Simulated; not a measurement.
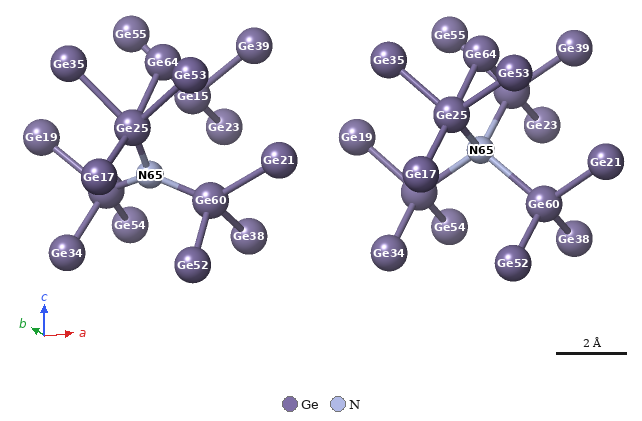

Two geometries of a defect cell of composition Ge$_{64}$N (cell charge −1), drawn at one scale. One is the start of a relaxation, the other its converged end. A ball-and-stick model of the atoms within 4.2 Å of the atom that moves most (axes of the cell of the calculation (origin shifted)), seen slightly off an axis.

These are results of an electronic-structure code, DFT, PBEsol, PAW, plane waves, not measurements. (plane-wave cutoff 420 eV; k-point mesh 1 × 1 × 1; mesh shifted by (0.25, 0.25, 0.25); no spin polarisation; atoms relaxed in a fixed cell; force threshold 0.03 eV/Å; at most 80 steps)

Which one is relaxed?

The left one is the relaxed one. The atom that moves furthest is the N atom (0.91 Å roughly along [−1 −1 −1]). Largest moves by element: N 0.91 Å, Ge 0.46 Å. The lattice vectors keep their values. Among the contacts that change: Ge–N 2.449 → 3.361 Å, Ge–N 2.476 → 1.912 Å, Ge–N 2.444 → 1.913 Å, Ge–N 2.455 → 1.972 Å. Among the angles between lasting bonds that change: Ge–Ge–Ge 110.4° → 96.1°, Ge–Ge–Ge 177.5° → 168.0°, Ge–Ge–Ge 109.7° → 100.3°. Over 10 geometry steps the energy falls by 3.115 eV per cell of the calculation. Largest force component: 1.6 eV/Å at the start, 0.015 eV/Å at the end.

Limits of the set-up: the cell is charged, on a uniform background, and energies carry no finite-size correction.

The PBEsol relaxation behind this (65 atoms in its input) took 10 s of wall time on one NVIDIA GB200 GPU, with 8 threads of Arm Neoverse V2. The command was `dft run in.yaml --threads 8 --pin off --max-ram 118750MiB --runs-dir r --events-out ev --progress --plain --backend cuda --devices 0, --max-vram 170GiB`. The host was shared, and the program was a development build.
